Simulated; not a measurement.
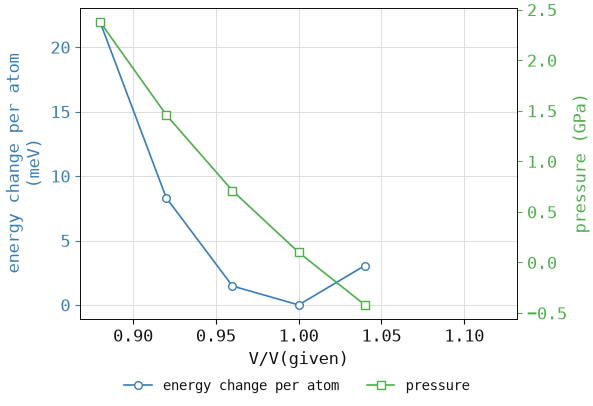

The picture above shows the energy change per atom and pressure against V/V(given) for Yb, space group Pm-3m (No. 221).

Structure:
```
CELL_PARAMETERS angstrom
3.29239 0.00000 0.00000
0.00000 3.29239 0.00000
0.00000 0.00000 3.29239
ATOMIC_POSITIONS crystal
Yb 0.00000 0.00000 0.00000
```

Method: plane-wave DFT, scalar-relativistic PAW made under PBE with cores redone for the functional, no dispersion; the given relaxed cell is scaled uniformly, energy at zero smearing counts from the unscaled cell, pressure at the given Fermi-Dirac smearing is positive in compression. Level: r2SCAN, no spin polarisation.

```tsv
setting	value
wave cutoff	500 eV
smearing width	0.1 eV
k mesh	11×11×11
```

V(given) is 35.69 Å³/atom.

The points at V/V(given) 1.08 and 1.12 are left out of the plot. What values does the calculation give there?

```csv
V/V(given),energy change per atom (meV),pressure (GPa)
1.08,10.06,-0.87
1.12,20.43,-1.24
```

Run times: 7 timed runs behind this (r2SCAN equation of state) took 8.7 to 14 s of wall time each (median 11 s), on one thread of Intel Xeon Platinum 8259CL (Skylake/Cascade Lake). The hosts were shared with other jobs. The program was a development build.
